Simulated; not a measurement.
# SnO₂: band-structure calculation

The run: band-structure calculation of SnO₂ (P-3m1, 3 atoms in the cell). Method and program: DFT LDA, scalar-relativistic, plane waves, PAW, no spin polarisation.

The structure was made by a generator, so it may or may not be a known phase. Figures and captions count atoms from 1; the log counts them from 0 in places.

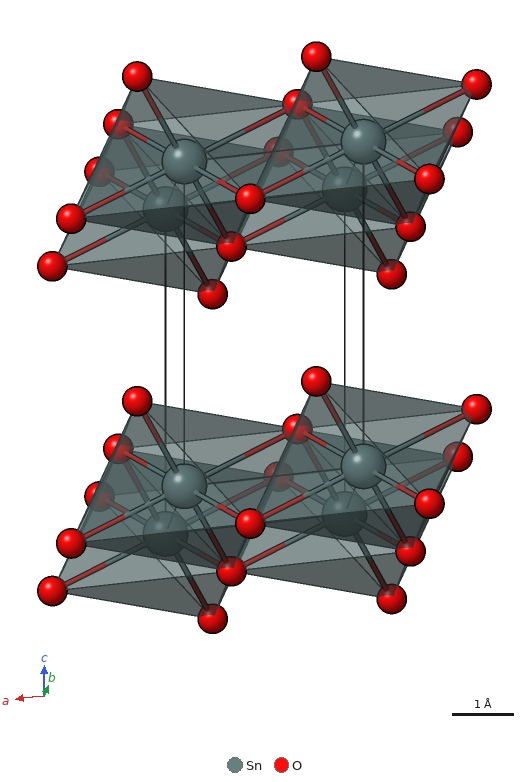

The structure as given in the input (polyhedral view of the cell of the calculation, seen at an oblique angle; polyhedra are completed across the faces of the cell). An atom can appear more than once, as a periodic image.

**The input**
```yaml
crystal:
  lattice:
    - [3.2277956369, 0.0, 0.0]
    - [-1.6138978184, 2.7953530198, 0.0]
    - [0.0, 0.0, 5.4898740324]
  atoms:
    - { symbol: Sn, position: [0.0, 0.0, 0.0] }
    - { symbol: O, position: [0.3333333333, 0.6666666667, 0.1842883234] }
    - { symbol: O, position: [0.6666666667, 0.3333333333, 0.8157116766] }
basis:
  ecutwfc: 420
kpoints:
  mp_grid: { grid: [12, 12, 6] }
  band_path:
    path:
      - [[0.0, 0.0, 0.0], [0.5, 0.0, 0.0], [0.33333333, 0.33333333, 0.0], [0.0, 0.0, 0.0], [0.0, 0.0, 0.5], [0.5, 0.0, 0.5], [0.33333333, 0.33333333, 0.5], [0.0, 0.0, 0.5]]
      - [[0.5, 0.0, 0.5], [0.5, 0.0, 0.0]]
      - [[0.33333333, 0.33333333, 0.5], [0.33333333, 0.33333333, 0.0]]
    npoints: 14
hamiltonian:
  xc: lda
scf:
  occupations: { method: gaussian, width: 0.02 }
  n_extra_bands: 7
output:
  forces: true
  stress: true
  eigenvalues: true
  populations: true
  dos: { projected: true, de: 0.02, nscf_kmesh: { grid: [18, 18, 9] } }
  bader: true
  write_density: true
  write_potential: true
  elf: true
  volumetric_format: npy
```

Hardware: 1 thread of Arm Neoverse V2, 24 GiB of memory available, shared host.

Run as:
```bash
dft run input.yaml --threads 1 --pin off --max-ram 2560MiB --backend cpu --events-out ev --progress --plain --runs-dir out
```

**Output**
```
scf.n_extra_bands = 7 over 13 filled bands (N_el = 26.0): the run solves 20 bands
Engine: dft, aarch64-unknown-linux-gnu
Pseudopotentials: kind: paw
Pseudopotential: Sn, paw, valence charge 14, recommended cutoff 420 eV (normal), Sn.paw
Pseudopotential: O, paw, valence charge 6, recommended cutoff 420 eV (normal), O.paw
Functional definition: SPW92
  exchange = slater_x
  correlation = pw_c
Crystal: 3 atoms, lattice volume = 49.534 Å³
Basis set: ecut = 420 eV, 979 PW (Γ)
Bands: 20, of which v1, the nominal top of the filled ones, is band 13 counted from 1 (12 counted from 0)
Symmetry: 12 space group operations
Space group: P-3m1 (ITA 164), of the structure as read, at distance tolerance 3.7e-5 Å
k-points: 100 of 864
Non-local potential: Sn, projectors of the file, l = 0: 2, l = 1: 2, l = 2: 2, l = 3: 2
Non-local potential: O, projectors of the file, l = 0: 2, l = 1: 2, l = 2: 1
PAW form: soft (Blöchl's): semilocal exchange-correlation on the pseudo side does not see the compensation charge
PAW frozen core: Sn, regenerated for the run's functional, and the local potential with it (the file was generated under x = pbe(κ = 0.804, μ = 0.2195149727645171), c = pbe(β = 0.06672455060314922))
PAW frozen core: O, regenerated for the run's functional, and the local potential with it (the file was generated under x = pbe(κ = 0.804, μ = 0.2195149727645171), c = pbe(β = 0.06672455060314922))
PAW one-centre angular grid: Sn, 590 points (default); XC on 64 Gauss nodes
PAW one-centre angular grid: O, 110 points (default); XC on 64 Gauss nodes
Initial density: superposition of atomic densities (neutral atoms: chi_scale 0, normalization atom), corrected by the library's trained network
Initial wavefunctions: pseudopotential atomic-orbital guess
Functional: x = slater, c = lda
SCF iter   1: F=—  HF=-6989.451466 eV  |F-HF|=—  |Δ(HF+E_count)|=         —  Δρ=1.57e-2  dr2=1.06e-1  ethr=1.77e-3  ⟨swp⟩=6.2  Hψ=10611  notcnv=0
preconditioner: auto → none  [insulator: Δε(μ)=2.007 eV  Ē_g=21.293 eV  σ=0.020 eV  W_gap=1.00  n_scr=10 (ndim 8)  ℏωp=26.9 eV  f_vac=0.265  D(μ)=0.00/eV (n_scr^D=0)  ε∞_Penn≈2.6]
SCF iter   2: F=—  HF=-6989.429150 eV  |F-HF|=—  |Δ(HF+E_count)|=   2.23e-2  Δρ=9.54e-3  dr2=2.96e-2  ethr=4.09e-4  ⟨swp⟩=2.2  Hψ=4008  notcnv=0  defer=150
SCF iter   3: F=—  HF=-6989.420269 eV  |F-HF|=—  |Δ(HF+E_count)|=   8.88e-3  Δρ=1.93e-3  dr2=9.64e-4  ethr=1.14e-4  ⟨swp⟩=2.1  Hψ=3008  notcnv=0  defer=150
SCF iter   4: F=—  HF=-6989.419913 eV  |F-HF|=—  |Δ(HF+E_count)|=   3.56e-4  Δρ=4.42e-4  dr2=3.69e-5  ethr=3.71e-6  ⟨swp⟩=2.2  Hψ=3136  notcnv=0  defer=150
SCF iter   5: F=—  HF=-6989.419899 eV  |F-HF|=—  |Δ(HF+E_count)|=   1.42e-5  Δρ=3.34e-5  dr2=3.09e-7  ethr=1.42e-7  ⟨swp⟩=2.8  Hψ=2617  notcnv=0  defer=150
SCF iter   6: F=-6989.419899 eV  HF=-6989.419899 eV  |F-HF|=8.71e-9  |Δ(HF+E_count)|=   1.92e-8  Δρ=1.09e-5  dr2=2.25e-8  ethr=3.85e-10  ⟨swp⟩=13.4  Hψ=14278  notcnv=0
SCF 1 converged in 6 iterations: F = -6989.419899 eV  dr2 = 2.25e-8
  greatest PAW one-centre occupation: 0.997 electrons in one spin orbital (limit 2), on the Sn atom at site 0 (counted from 0), in its partial waves of l = 2
NSCF: frozen V_eff on 129 k-points
NSCF: frozen V_eff on 293 k-points
SCF converged after 6 iterations
Free energy (F): -6989.419899 eV
Harris-Foulkes:  -6989.419899 eV  (|F-HF|=8.71e-9)
Internal energy: -6989.419899 eV  (E = F + TS)
E sigma→0 (E₀):  -6989.419899 eV
Fermi energy:    4.929990 eV
--- Per-component energies (eV) ---
  E_band       = -186.099082
  E_kinetic    = 535.725481
  E_local      = -2552.441363  (includes V_loc(G=0)·N_el)
  E_nonlocal   = 74.398026
  E_hartree    = 1240.331073
  E_xc         = -520.218999
  E_vxc        = -281.064254  (∫ρ·V_xc dr)
  E_paw        = -4298.421839  (= ΣΔE_a)
  E_vpaw       = -443.386205  (= ΣTr[D̂ρ^β])
  E_aug_tail   = 0.004905  (compensation charges beyond the density's cutoff)
  E_ewald      = -1469.415924
  E_core_change = 0.618741  (= ΣΔE_core)
  E_smearing   = -0.000000  (= −TS)
  E_closure    = -0.000000  (closes the sum)
  Σ components = -6989.419899   (vs F -6989.419899, Δ=0.00e0)
--- Forces (eV/Å), atoms counted from 1 ---
  atom   1  Sn     0.00000000    -0.00000000     0.00000000
  atom   2  O      0.00000000    -0.00000000    -0.61968214
  atom   3  O      0.00000000     0.00000000     0.61968214
  max |Σ_I F_I| component: 9.25e-18 eV/Å
--- Stress (GPa, compression-positive) ---
       -8.441046       0.000000       0.000000
        0.000000      -8.441046       0.000000
        0.000000       0.000000      -4.796256
  P = ⅓ Tr σ = -7.2261 GPa (-72.261 kbar)
--- Band table (eV; the first three rows and the last of 100) ---
  k-point 0: bands = ["-15.9110", "-15.7243", "-15.7243", "-15.5167", "-15.5167", "-13.7323", "-11.9145", "0.2115", "2.6495", "2.6495", "3.1012", "3.1012", "3.5047", "6.0060", "9.5453", "13.6126", "14.8888", "14.8888", "20.1731", "21.2232"]
  k-point 1: bands = ["-15.9110", "-15.7243", "-15.7243", "-15.5167", "-15.5167", "-13.7277", "-11.9219", "0.2505", "2.6482", "2.6482", "3.1037", "3.1037", "3.3644", "6.1804", "9.4951", "13.6389", "14.8855", "14.8855", "20.0161", "21.1488"]
  k-point 2: bands = ["-15.9108", "-15.7243", "-15.7243", "-15.5167", "-15.5167", "-13.7183", "-11.9369", "0.3339", "2.6445", "2.6445", "3.1076", "3.1076", "3.1107", "6.5113", "9.3793", "13.7035", "14.8780", "14.8780", "19.4879", "21.0107"]
  k-point 99: bands = ["-16.1216", "-16.1216", "-15.5445", "-15.5445", "-15.5079", "-11.3883", "-11.3883", "-2.6133", "0.2677", "0.2677", "1.2057", "3.7528", "3.7528", "9.8838", "13.0595", "13.9824", "13.9824", "16.3449", "16.3449", "18.9199"]
--- Löwdin populations: 3 sites ---
  site symbol       q [e]
     0     Sn     12.3770
     1      O      6.7380
     2      O      6.7380
  spilling = 0.005656 (of n_electrons = 26.000000)
--- Bader charges: 3 sites ---
  site symbol  charge [e]  shift [e]
     0     Sn      2.2889     0.0116
     1      O     -1.1444     0.0058
     2      O     -1.1444     0.0058
  estimated error of the sums over rays = 2.2e-4 e
```

**File populations.tsv**
```
# site	symbol	l	j	q
# orbitals = lowdin
# n_electrons = 26.000000
# spilling = 0.005656
0	Sn	0_5S	-	0.958862
0	Sn	1_5P	-	1.423340
0	Sn	2_4D	-	9.994807
1	O	0_2S	-	1.768138
1	O	1_2P	-	4.969825
2	O	0_2S	-	1.768138
2	O	1_2P	-	4.969825
```

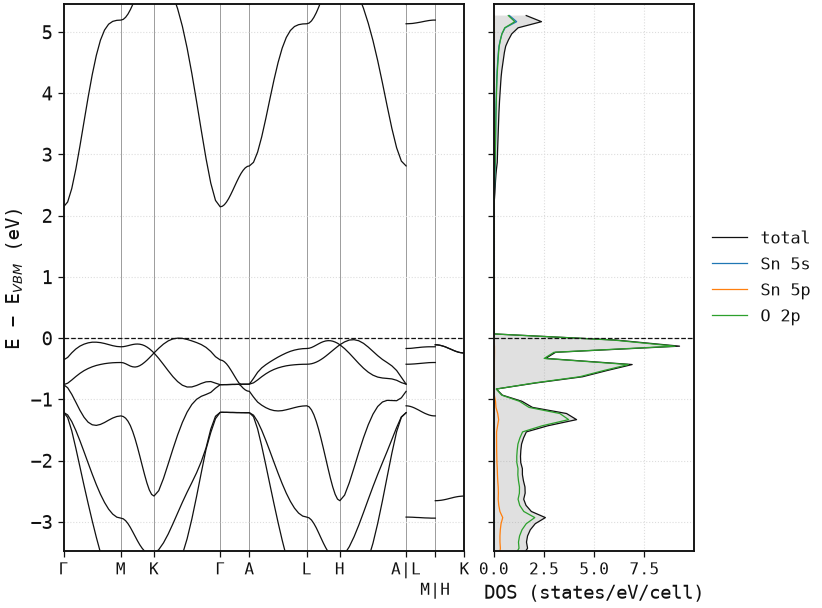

Band structure along Γ–M–K–Γ–A–L–H–A|L–M|H–K and density of states (projected on Löwdin-orthogonalised atomic shells), with energies from the valence-band top. There is a gap of 2.15 eV on this path, indirect, from between K and Γ to Γ.

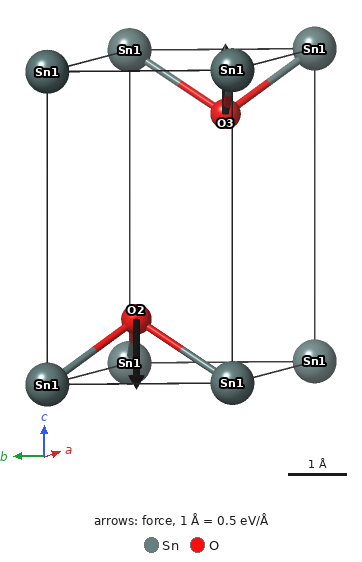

Forces on the atoms as black arrows (ball-and-stick view of the cell of the calculation, seen at an oblique angle; atoms are numbered from 1 in the order of the input). The largest act on O2, O3 (0.62 eV/Å). The geometry is not a stationary point of this energy.

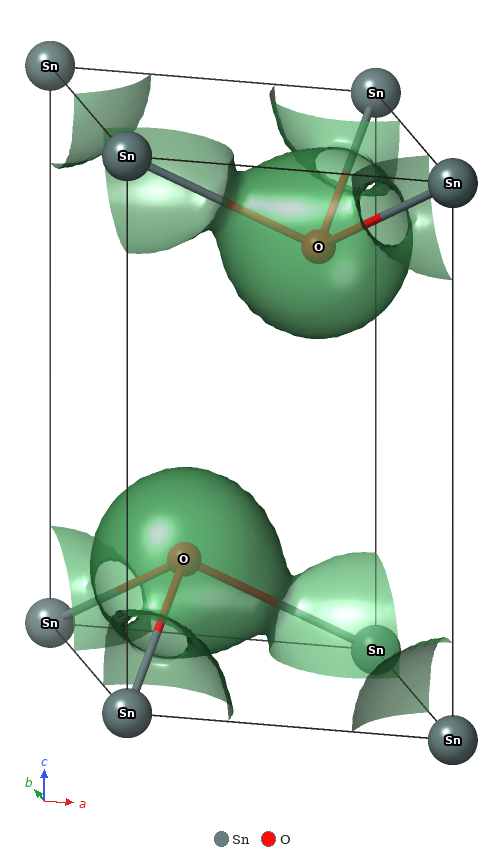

Isosurface of the valence charge density (pseudo) at 0.5 e/Å³ (green), seen slightly off an axis. Sticks mark near contacts. The outline is the cell set on symmetry axes. At this value the density is joined into sheets; it holds about 80 % of the electrons treated as valence (semicore included). On the grid the lowest density along these lines, outside the cores, is 0.61 e/Å³ (Sn–O, 2.12 Å). In a PAW calculation such maps are meaningful between the atoms, not at the nuclei.

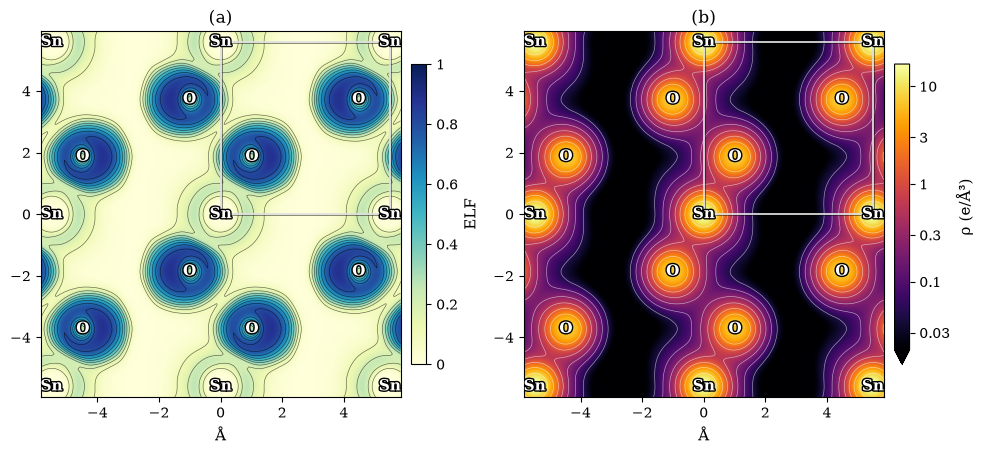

(a) electron localisation function; (b) valence charge density (pseudo) on the (110) plane of the conventional cell. Sn–O (2.12 Å): ρ at the midpoint is about 0.61 e/Å³; the ELF is about 0.25 at the midpoint. Away from the nuclei the density in this plane falls to 0.003 e/Å³ at its lowest.

**Results in brief**

```json
{"quantity": "outcome", "value": "converged"}
{"quantity": "space group (tolerance 0.01 Å)", "value": "P-3m1 (164)"}
{"quantity": "electrons treated", "value": "26"}
{"quantity": "free energy", "value": "−6989.4199 eV"}
{"quantity": "Fermi energy", "value": "4.930 eV"}
{"quantity": "gap on the k-point mesh", "value": "2.15 eV"}
{"quantity": "gap on the band path", "value": "2.14 eV"}
{"quantity": "pressure", "value": "−7.23 GPa"}
{"quantity": "largest force (length of the vector)", "value": "0.620 eV/Å"}
{"quantity": "wall time", "value": "33 s"}
{"quantity": "peak memory", "value": "0.4 GiB"}
```

**Remarks**

The cell is under a tension of 7.2 GPa at this level, so it is not at its volume of zero pressure.
